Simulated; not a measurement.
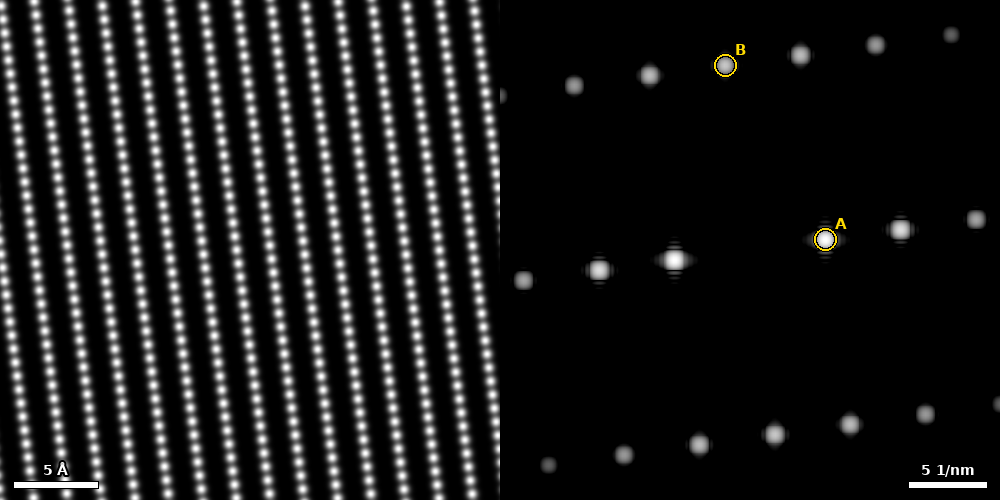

Dark-field STEM-like image of Ni (Im-3m, No. 229) along [211]. Simulated incoherent Z contrast: every atom adds Z^1.7 spread by a probe of 0.53 Å full width; channelling and multiple scattering are left out. Atomic positions: the end point of a relaxation with DFT, BLYP, plane waves (420 eV) with PAW, scalar-relativistic; the starting structure was generated, so it need not be a known form of this composition.

The right panel is the modulus of the image's Fourier transform on a logarithmic scale.

a = 2.840 Å, b = 2.840 Å, c = 2.840 Å, α = 90.00°, β = 90.00°, γ = 90.00°

### Index the marked spots and give their plane spacings (the zone axis points at the viewer; indices equivalent by symmetry, or all signs reversed, are as good).

A: (0 -1 1), d = 2.01 Å; B: (2 -2 -2), d = 0.82 Å. A and B enclose 90°, and every spot obeys the zone law hu + kv + lw = 0 for [211].

Timing: the BLYP relaxation behind this (2 atoms in its input) took 9.1 s on 2 threads of Arm Neoverse V2. The host was shared, so the time is rough. The program was a development build.
